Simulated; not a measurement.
System: Mg5ZnTe6.

```
Mg Zn Te
1.0
     7.24061    0.00000    0.00132
     0.00000    4.33346    0.00000
    -1.59732    0.00000   20.52381
Mg Zn Te
10 2 12
Cartesian
  -0.0330 4.2498 6.8620
  3.5873 2.0830 6.8627
  2.0560 2.0830 13.6625
  5.6763 4.2498 13.6631
  0.0000 4.1779 0.0000
  3.6203 2.0112 0.0007
  -0.0059 4.1825 3.4302
  3.6144 2.0158 3.4309
  2.0289 2.0158 17.0943
  5.6492 4.1825 17.0949
  -0.7987 1.1132 10.2619
  2.8216 3.2799 10.2626
  2.4043 4.1981 5.1440
  6.0247 2.0314 5.1446
  1.0117 0.0483 11.9733
  4.6320 2.2150 11.9740
  0.8224 4.1761 18.8093
  4.4427 2.0093 18.8099
  1.0113 2.2150 8.5511
  4.6316 0.0483 8.5518
  -0.3814 2.0314 15.3805
  3.2389 4.1981 15.3812
  1.2006 2.0093 1.7152
  4.8209 4.1761 1.7159
```

Space group C2; a structure generated by program, which may or may not match a known phase; changed on purpose from its base cell (the structure that the rattled cell fell into).

These are results of DFT PBE, scalar-relativistic, plane waves, PAW, not measurements.

**Predict the valence pseudo-density and electron localisation function between the atoms.**

Zn–Te (2.71 Å): the density is about 0.36 e/Å³ at the midpoint, with its minimum of 0.33 e/Å³ about 1.2 Å from Zn; the ELF peaks at about 0.70 in the valence shell of Te, 1.3 Å from its nucleus, and is about 0.65 at the midpoint.

**Does the calculation make it a metal, or give it a gap?**

It is gapped, with a Kohn–Sham gap of 0.92 eV on the k-point mesh (the band edges may lie off the mesh, which would make the gap smaller).

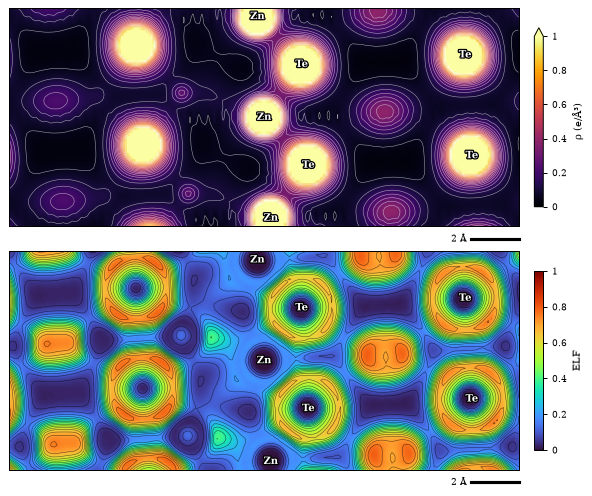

Computed valence pseudo-density and electron localisation function on the (110) plane of the conventional cell, in this order. Atoms just off the plane (Mg, 0.8 Å away and Te, 0.4 Å away) can leave unmarked features too.

The density is the valence pseudo-density of a PAW calculation; it isn't the true density close to the nuclei.

Time and hardware: the PBE cell relaxation behind this (12 atoms in its input) took 8.8 min of wall time on one thread of Arm Neoverse V2, with a peak memory of 1.1 GiB. Launch command: `dft run input.yaml --threads 1 --pin off --max-ram 2560MiB --backend cpu --events-out ev --progress --plain --runs-dir out`. The host was shared, and the program was a development build.
